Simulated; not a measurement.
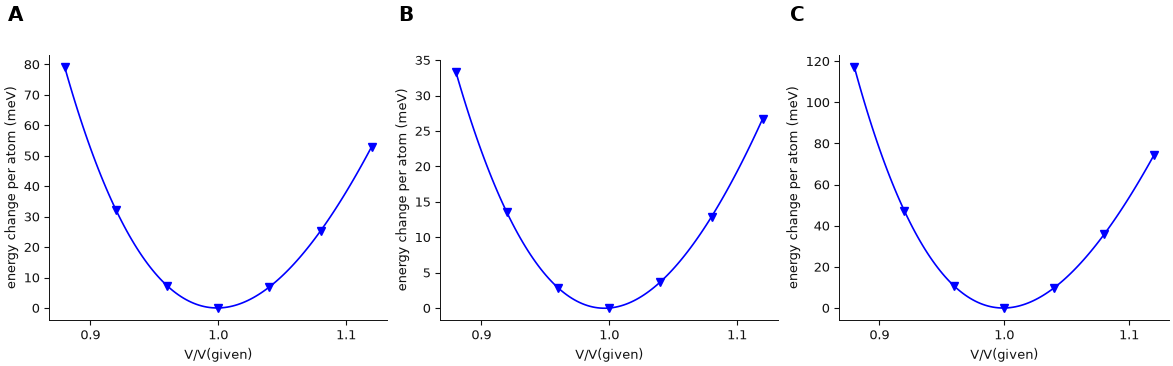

Each panel shows the energy change per atom against V/V(given) for one of these solids: Cu, P6_3/mmc (No. 194), 10.9 Å³/atom; Ge, P6/mmm (No. 191), 18.0 Å³/atom; Sr, Im-3m (No. 229), 47.8 Å³/atom.

How it was computed, with an electronic-structure code: plane-wave DFT, scalar-relativistic PAW made under PBE with cores redone for the functional, no dispersion; the given relaxed cell is scaled uniformly, energy at zero smearing counts from the unscaled cell, pressure at the given Fermi-Dirac smearing is positive in compression. Level: LDA, no spin polarisation.

Q: Which panel belongs to which solid?

A: A is Ge (energy change per atom from 0.00 meV to 79.01 meV, V0 17.96 Å³/atom, B0 79.1 GPa); B is Sr (energy change per atom from 0.00 meV to 33.38 meV, V0 47.66 Å³/atom, B0 13.8 GPa); C is Cu (energy change per atom from 0 meV to 117 meV, V0 10.89 Å³/atom, B0 188 GPa).

Time and hardware: 21 timed runs behind this took 0.39 to 13 s of wall time each (median 4 s), on 2 threads of Arm Neoverse V1 (where recorded). Some hosts were shared, so the times are rough. The program was a development build.
